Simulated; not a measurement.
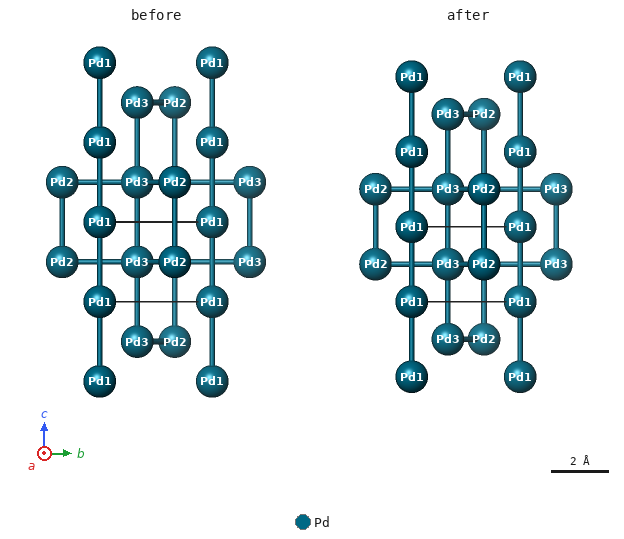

The structure of solid Pd (built on the omega_191 type) (coarse preliminary run) before (left) and after (right) a relaxation, at one scale.

Style: ball-and-stick. Shown: the cell of the calculation, repeated 1 × 1 × 2 with one cell outlined, along the a axis.

Case: omega type (P6/mmm, No. 191).

All numbers below come from DFT r2SCAN, scalar-relativistic, plane waves, PAW. Set-up: plane-wave cutoff 500 eV; k-point mesh 6 × 6 × 6; occupations gaussian; smearing width 0.1 eV; no spin polarisation; cell and atoms relaxed; force threshold 0.04 eV/Å; at most 70 steps.

What changed between the two?

The energy falls by 132 meV per atom in 3 accepted moves (4 points after the start). All forces vanish by symmetry, so only the cell relaxes. The pressure goes from −16.10 to −0.12 GPa. The SCF was repeated once at an unchanged geometry on a basis and grid sized afresh for the cell, which shifted the energy by 2.9 meV per atom at most. The atoms keep their places relative to the cell (all moves are under 0.005 Å). The volume changes by −12.5 %, with a = b 4.621 → 4.453 Å (−3.6 %), c 2.833 → 2.667 Å (−5.8 %). Near-neighbour distances that change, for instance: Pd1–Pd1 2.833 → 2.667 Å, Pd2–Pd3 2.668 → 2.571 Å. The space group stays P6/mmm (No. 191). The run took about 24 core-seconds on a shared host.

Limits of the set-up: the k-point mesh may be coarse for a cell with partly filled bands.
